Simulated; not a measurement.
# Two runs on Ru

System: Ru (Fm-3m, 1 atom in the cell).
Method of run A: DFT r2SCAN, scalar-relativistic, plane waves, PAW, no spin polarisation.

The structure was made by a generator; it need not be a known phase. Text and figures count atoms from 1; the logs count them from 0 in places.

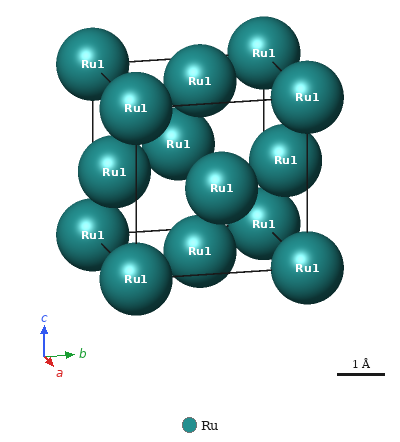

Figure 1. The input geometry (spheres-only view of the cell 4 times as large as that of the calculation, set on its symmetry axes, seen slightly off an axis; atoms are numbered from 1 in the order of the input).

**Input file, run A**
```yaml
crystal:
  lattice:
    - [0.0, 1.9033641158, 1.9033641158]
    - [1.9033641158, 0.0, 1.9033641158]
    - [1.9033641158, 1.9033641158, 0.0]
  atoms:
    - { symbol: Ru, position: [0.0, 0.0, 0.0] }
basis:
  ecutwfc: 600
  ecutrho_ratio: 5
kpoints:
  mp_grid: { grid: [18, 18, 18] }
hamiltonian:
  xc: r2scan
scf:
  occupations: { method: gaussian, width: 0.05 }
output:
  forces: true
  stress: true
  eigenvalues: true
```

Hardware: 2 threads of an x86-64 CPU, shared host.

**Output, shortened to warnings, some set-up lines, iterations and results (run A)**
```
Basis set: ecut = 600 eV, 459 PW (Γ), exchange–correlation on 100×100×100 points (64 copies of the dense FFT grid, shifted against one another)
Symmetry: 48 space group operations
k-points: 195 of 5832
Initial density: superposition of atomic densities (neutral atoms: chi_scale 0, normalization atom), corrected by the library's trained network
[...]
SCF iter   1: F=—  HF=-5890.573535 eV  |F-HF|=—  |Δ(HF+E_count)|=         —  Δρ=1.08e-2  dr2=4.13e-3  dr2_τ=5.82e-3  ethr=1.77e-3  ⟨swp⟩=5.7  Hψ=13990  notcnv=0
SCF iter   2: F=—  HF=-5890.581274 eV  |F-HF|=—  |Δ(HF+E_count)|=   7.74e-3  Δρ=5.05e-3  dr2=9.85e-4  dr2_τ=8.93e-5  ethr=2.58e-5  ⟨swp⟩=2.0  Hψ=6196  notcnv=0  defer=44
SCF iter   3: F=—  HF=-5890.581549 eV  |F-HF|=—  |Δ(HF+E_count)|=   2.75e-4  Δρ=1.37e-3  dr2=1.14e-4  dr2_τ=3.24e-5  ethr=6.16e-6  ⟨swp⟩=2.6  Hψ=3091  notcnv=0  defer=44
SCF iter   4: F=—  HF=-5890.581543 eV  |F-HF|=—  |Δ(HF+E_count)|=   6.48e-6  Δρ=1.50e-4  dr2=1.36e-6  dr2_τ=5.24e-7  ethr=7.15e-7  ⟨swp⟩=2.7  Hψ=3745  notcnv=0  defer=44
SCF iter   5: F=—  HF=-5890.581546 eV  |F-HF|=—  |Δ(HF+E_count)|=   3.03e-6  Δρ=9.78e-5  dr2=4.92e-7  dr2_τ=8.53e-8  ethr=8.49e-9  ⟨swp⟩=2.3  Hψ=2985  notcnv=0  defer=44
SCF iter   6: F=-5890.581547 eV  HF=-5890.581547 eV  |F-HF|=3.33e-9  |Δ(HF+E_count)|=   1.55e-6  Δρ=7.19e-6  dr2=2.65e-9  dr2_τ=8.55e-9  ethr=6.25e-10  ⟨swp⟩=4.2  Hψ=11350  …
SCF 1 converged in 6 iterations: F = -5890.581547 eV  dr2 = 2.65e-9
SCF converged after 6 iterations
Free energy (F): -5890.581547 eV
Harris-Foulkes:  -5890.581547 eV  (|F-HF|=3.33e-9)
Internal energy: -5890.580256 eV  (E = F + TS)
E sigma→0 (E₀):  -5890.580902 eV
Entropy (-TS):   -0.001291 eV (-1.291 meV/atom)
Fermi energy:    22.794952 eV
--- Per-component energies (eV) ---
  E_band       = -75.041463
  E_kinetic    = 513.616361
  E_local      = -1272.676962  (includes V_loc(G=0)·N_el)
  E_nonlocal   = 342.968931
  E_hartree    = 408.606868
  E_xc         = -183.971593
  E_vxc        = -266.528087  (∫ρ·V_xc dr)
  E_paw        = -3478.898830  (= ΣΔE_a)
  E_vpaw       = -228.411829  (= ΣTr[D̂ρ^β])
  E_aug_tail   = 0.000035  (compensation charges beyond the density's cutoff)
  E_vtau       = 18.774827  (kinetic-family band-sum trace: ∫τ·v_τ [+ j·A + Jᵃ·Aᵃ] dr)
  E_ewald      = -2219.914111
  E_core_change = -0.310956  (= ΣΔE_core)
  E_smearing   = -0.001291  (= −TS)
  E_closure    = -0.000000  (closes the sum)
  Σ components = -5890.581547   (vs F -5890.581547, Δ=0.00e0)
--- Forces (eV/Å), atoms counted from 1 ---
  atom   1  Ru    -0.00000000     0.00000000     0.00000000
  max |Σ_I F_I| component: 2.98e-32 eV/Å
--- Stress (GPa, compression-positive) ---
       -5.610079       0.000000       0.000000
       -0.000000      -5.610079       0.000000
        0.000000      -0.000000      -5.610079
  P = ⅓ Tr σ = -5.6101 GPa (-56.101 kbar)
```

For run B the input was changed thus:
```diff
-  mp_grid: { grid: [18, 18, 18] }
+  mp_grid: { grid: [8, 8, 8] }
-  xc: r2scan
+  xc: pbe
```

What does this change do to the results?

The total energies belong to different methods, so their difference says nothing on which is more stable or more accurate. The pressure goes from −5.61 to −0.03 GPa. The functional changes from r2SCAN to PBE. The number of SCF iterations is the same. The irreducible k-points go from 195 to 29.

**Output, shortened to warnings, some set-up lines, iterations and results (run B)**
```
Basis set: ecut = 600 eV, 459 PW (Γ), exchange–correlation on 50×50×50 points (8 copies of the dense FFT grid, shifted against one another)
Symmetry: 48 space group operations
k-points: 29 of 512
Initial density: superposition of atomic densities (neutral atoms: chi_scale 0, normalization atom), corrected by the library's trained network
[...]
SCF iter   1: F=—  HF=-5878.615900 eV  |F-HF|=—  |Δ(HF+E_count)|=         —  Δρ=8.78e-3  dr2=2.47e-3  ethr=1.77e-3  ⟨swp⟩=5.1  Hψ=2013  notcnv=0
SCF iter   2: F=—  HF=-5878.615433 eV  |F-HF|=—  |Δ(HF+E_count)|=   4.67e-4  Δρ=4.25e-3  dr2=4.56e-4  ethr=1.54e-5  ⟨swp⟩=2.2  Hψ=743  notcnv=0
SCF iter   3: F=—  HF=-5878.615518 eV  |F-HF|=—  |Δ(HF+E_count)|=   8.52e-5  Δρ=1.26e-3  dr2=9.74e-5  ethr=2.85e-6  ⟨swp⟩=2.7  Hψ=547  notcnv=0
SCF iter   4: F=—  HF=-5878.615505 eV  |F-HF|=—  |Δ(HF+E_count)|=   1.36e-5  Δρ=1.24e-4  dr2=1.10e-6  ethr=6.09e-7  ⟨swp⟩=2.5  Hψ=504  notcnv=0
SCF iter   5: F=-5878.615505 eV  HF=-5878.615505 eV  |F-HF|=4.07e-8  |Δ(HF+E_count)|=   1.96e-7  Δρ=2.81e-5  dr2=8.15e-8  ethr=6.90e-9  ⟨swp⟩=2.2  Hψ=538  notcnv=0
SCF iter   6: F=-5878.615505 eV  HF=-5878.615505 eV  |F-HF|=3.82e-9  |Δ(HF+E_count)|=   5.46e-9  Δρ=7.47e-6  dr2=6.32e-9  ethr=5.09e-10  ⟨swp⟩=3.2  Hψ=1359  notcnv=0
SCF 1 converged in 6 iterations: F = -5878.615505 eV  dr2 = 6.32e-9
SCF converged after 6 iterations
Free energy (F): -5878.615505 eV
Harris-Foulkes:  -5878.615505 eV  (|F-HF|=3.82e-9)
Internal energy: -5878.613973 eV  (E = F + TS)
E sigma→0 (E₀):  -5878.614739 eV
Entropy (-TS):   -0.001532 eV (-1.532 meV/atom)
Fermi energy:    22.845634 eV
--- Per-component energies (eV) ---
  E_band       = -58.997646
  E_kinetic    = 514.100035
  E_local      = -1273.949691  (includes V_loc(G=0)·N_el)
  E_nonlocal   = 343.075560
  E_hartree    = 409.311874
  E_xc         = -190.496987
  E_vxc        = -239.157312  (∫ρ·V_xc dr)
  E_paw        = -3460.740688  (= ΣΔE_a)
  E_vpaw       = -221.693214  (= ΣTr[D̂ρ^β])
  E_aug_tail   = 0.000035  (compensation charges beyond the density's cutoff)
  E_ewald      = -2219.914111
  E_smearing   = -0.001532  (= −TS)
  E_closure    = -0.000000  (closes the sum)
  Σ components = -5878.615505   (vs F -5878.615505, Δ=0.00e0)
--- Forces (eV/Å), atoms counted from 1 ---
  atom   1  Ru    -0.00000000     0.00000000     0.00000000
  max |Σ_I F_I| component: 3.49e-32 eV/Å
--- Stress (GPa, compression-positive) ---
       -0.028167       0.000000      -0.000000
        0.000000      -0.028167      -0.000000
        0.000000       0.000000      -0.028167
  P = ⅓ Tr σ = -0.0282 GPa (-0.282 kbar)
```

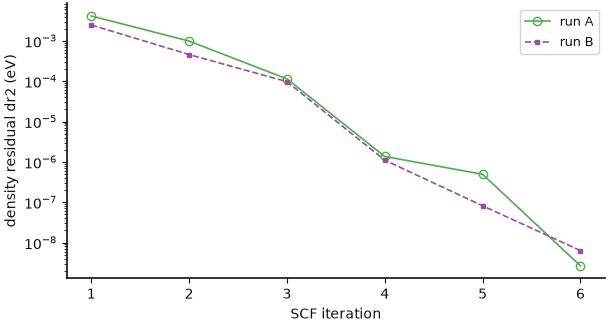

Figure 2. Convergence of the two runs: density residual dr2 against the SCF iteration. Run A takes 6 iterations in all, and run B takes 6.

**The two runs side by side**

| quantity | run A | run B |
| --- | --- | --- |
| outcome | converged | converged |
| free energy per atom (eV) | −5890.5815 | −5878.6155 |
| energy per atom, smearing taken to zero (eV) | −5890.5809 | −5878.6147 |
| gap on the mesh (eV) | 0.00 | 0.00 |
| pressure (GPa) | −5.61 | −0.03 |
| largest force (eV/Å) | 0.000 | 0.000 |
| SCF iterations | 6 | 6 |
| irreducible k-points | 195 | 29 |
| plane waves at Γ | 459 | 459 |
| wall time (shared host) | 3.1 s | 0.66 s |

For run A: The cell is under a tension of 5.6 GPa at this level, so it is not at its volume of zero pressure.
